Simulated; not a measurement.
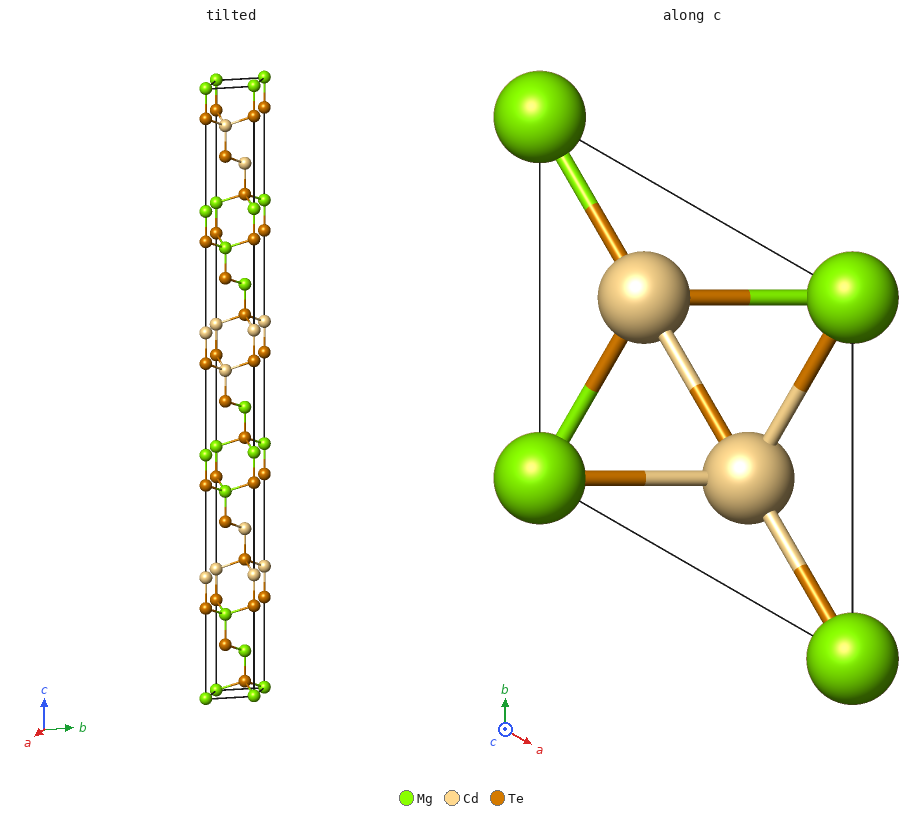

A ball-and-stick picture of a crystal structure, seen slightly off an axis and along the c axis. The parallelepiped is the conventional unit cell. Cell: a = 4.64 Å, b = 4.64 Å, c = 56.67 Å, α = 90.00°, β = 90.00°, γ = 120.00°.

Its origin is a structure type filled with these elements by a generator (whether the compound takes this form wasn't checked). Earlier steps of the study, as a rule a relaxation of our own, may have changed the cell and positions, so they can lie some per cent off the listed ones. It was run through an electronic-structure code as a DFT input.

> Characterise what is shown.

The material is Mg$_{3}$Cd$_{2}$Te$_{5}$. The structure has R3m (No. 160) symmetry and a rhombohedral (trigonal R) lattice. In the cell are 9 Mg, 6 Cd, 15 Te, which makes 3 formula units. About every Mg there are four Te in a tetrahedral arrangement at about 2.8 Å. Around each Cd lie four Te in a tetrahedral arrangement at about 2.9 Å. Counting atoms within bonding range gives coordination numbers of Te 4. The bonds build a three-dimensional framework.

All computed values are from the program, DFT PBE, scalar-relativistic, plane waves, PAW. Settings: wavefunction cutoff 420 eV, k-points about 0.26 Å⁻¹ apart, Gaussian smearing of 0.02 eV, no spin polarisation.

> Is the electronic structure metallic or gapped?

A semiconductor at this level, with a gap of 1.26 eV, direct.

> What net charge does each kind of atom have (Bader)?

Mg +1.54 e; Cd +0.53 e; Te -1.54 to -0.53 e.

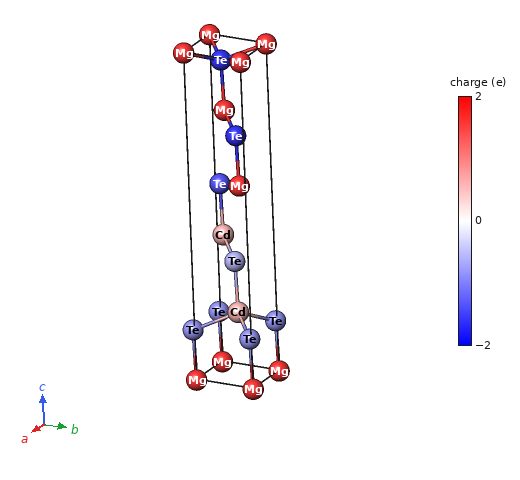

The atoms coloured by those charges. The run's cell of 10 atoms is drawn in a reduced setting, so axes and origin can differ from the first picture.

> Can this geometry be taken as optimised?

Yes. All forces vanish to within 0.01 eV/Å. The pressure is 0.0 GPa, close to zero.

The PBE single point behind this (10 atoms in its input) took 1.8 min of wall time on 4 threads of Intel Xeon 6975P-C (Granite Rapids), with a peak memory of 2.6 GiB. Command: `dft run input.yaml --threads 4 --pin off --max-ram 8192MiB --backend cpu --events-out ev --progress --plain --runs-dir out`. The host was shared, and the program was a development build.
